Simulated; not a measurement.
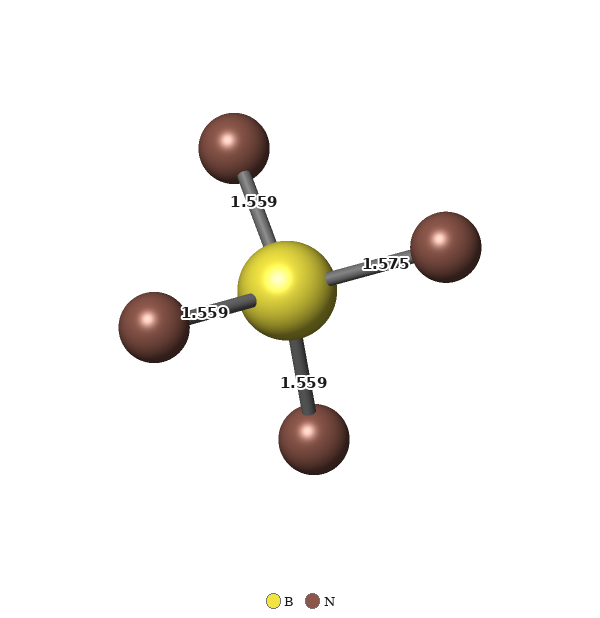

The surroundings of site B1 (at 0.333, 0.667, 0.000) in BN in space group P6_3mc, with bond lengths in Å.

Origin of the cell: the geometry relaxed with DFT, r2SCAN+rVV10, plane waves, PAW; the starting structure was generated, so it need not be a known form of this composition.

```yaml
crystal:
  lattice:
    - [2.54184, 0.00000, 0.00000]
    - [-1.27092, 2.20130, 0.00000]
    - [0.00000, 0.00000, 4.20490]
  atoms:
    - { symbol: B, position: [0.33333, 0.66667, 0.00024] }
    - { symbol: B, position: [0.66667, 0.33333, 0.50024] }
    - { symbol: N, position: [0.33333, 0.66667, 0.37476] }
    - { symbol: N, position: [0.66667, 0.33333, 0.87476] }
```

Bond valence s = exp((R0 − d)/b), R0 fitted to published crystal structures with b = 0.37 Å; R0 in Å: B3+–N 1.483.

Question: Calculate the bond-valence sum of B1 from the bonds drawn.

Answer: 3 × 0.814 + 1 × 0.780 = 3.22 v.u., against a formal valence of 3: overbonded (bonds short for this ion) by 0.22.

Question: And over the whole structure?

Answer:
```tsv
site	x, y, z	formal valence	bond-valence sum	difference
B1	0.333, 0.667, 0.000	+3	3.45	0.45
N1	0.333, 0.667, 0.375	−3	3.45	0.45
```

These sums include all anions within 5 Å. The global instability index (root mean square of the differences over all atoms) is 0.45 v.u.: above 0.2, which by the usual rule of thumb marks a strained structure, or a parameter that doesn't suit the bond.

A run of the r2SCAN+rVV10 relaxation behind this (4 atoms in its input) took 11 s (wall time) on 2 threads of Intel Xeon Platinum 8375C (Ice Lake), with a peak memory of 0.5 GiB. Command: `dft run input.yaml --threads 2 --pin off --max-ram 2211MiB --backend cpu --events-out ev --progress --plain --runs-dir out`. The host was shared with other jobs. The program was a development build.
